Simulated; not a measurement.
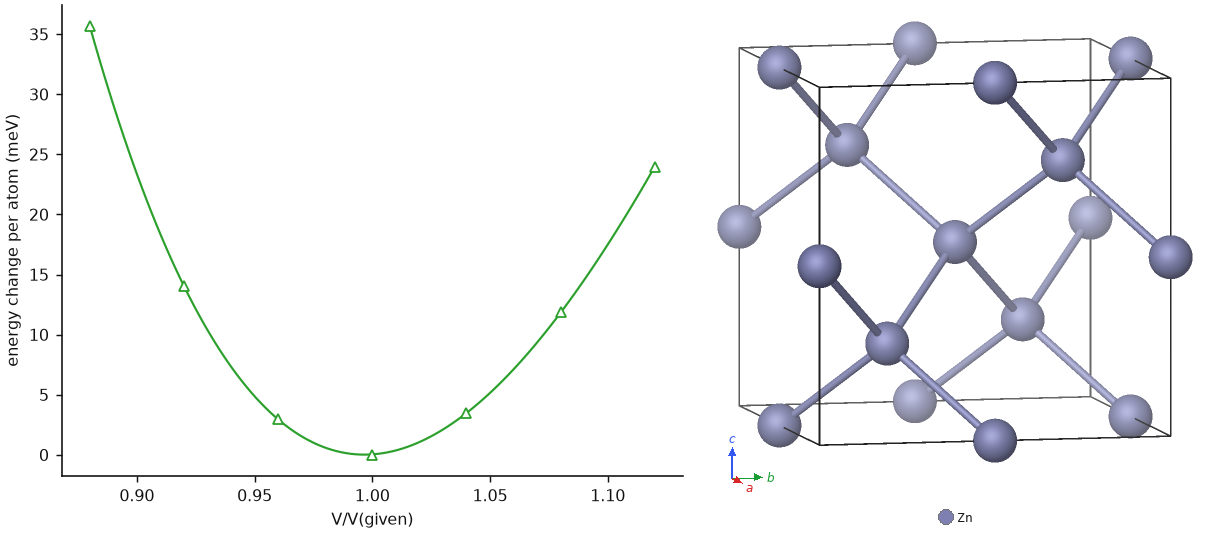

Plotted: energy change per atom against V/V(given) for Zn, space group Fd-3m (No. 227). The conventional cell is drawn beside the plot.

Starting cell:
```yaml
crystal:
  lattice:
    - [0.00000, 2.91242, 2.91242]
    - [2.91242, 0.00000, 2.91242]
    - [2.91242, 2.91242, 0.00000]
  atoms:
    - { symbol: Zn, position: [0.12500, 0.12500, 0.12500] }
    - { symbol: Zn, position: [0.87500, 0.87500, 0.87500] }
```

Method: plane-wave DFT, scalar-relativistic PAW made under PBE with cores redone for the functional, no dispersion; the given relaxed cell is scaled uniformly, energy at zero smearing counts from the unscaled cell, pressure at the given Fermi-Dirac smearing is positive in compression. Level: PBE, no spin polarisation.

- wave cutoff: 420 eV
- smearing width: 0.1 eV
- k mesh: 11×11×11

V(given) is 24.70 Å³/atom.

This calculation gives: equilibrium volume 24.62 Å³/atom and bulk modulus 26.1 GPa.

Now the level changes from PBE to r2SCAN, each curve being scaled from that level's own relaxed cell. The second calculation uses wave cutoff 500 eV. What happens?

The equilibrium volume falls from 24.62 to 22.94 Å³/atom (−6.8 %) and the bulk modulus rises from 26.1 to 34.5 GPa (+32 %).

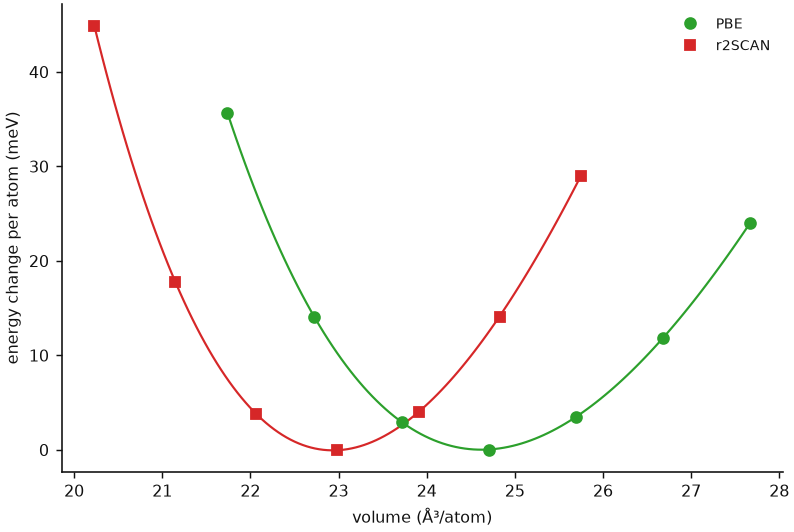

The two results together.

V0 and the bulk modulus come from third-order Birch–Murnaghan fits.

Wall time of the runs with 2 atoms in the input: PBE equation of state (7 runs), 3 to 4.9 s each; r2SCAN equation of state (7 runs), 6.6 to 12 s each. They ran on one thread of Intel Xeon Platinum 8259CL (Skylake/Cascade Lake). Launch command: `dft run input.yaml --threads 1 --pin off --max-ram 3584MiB --backend cpu --events-out ev --progress --plain --runs-dir out`. This isn't a like-for-like benchmark. The hosts were shared, and the program was a development build.
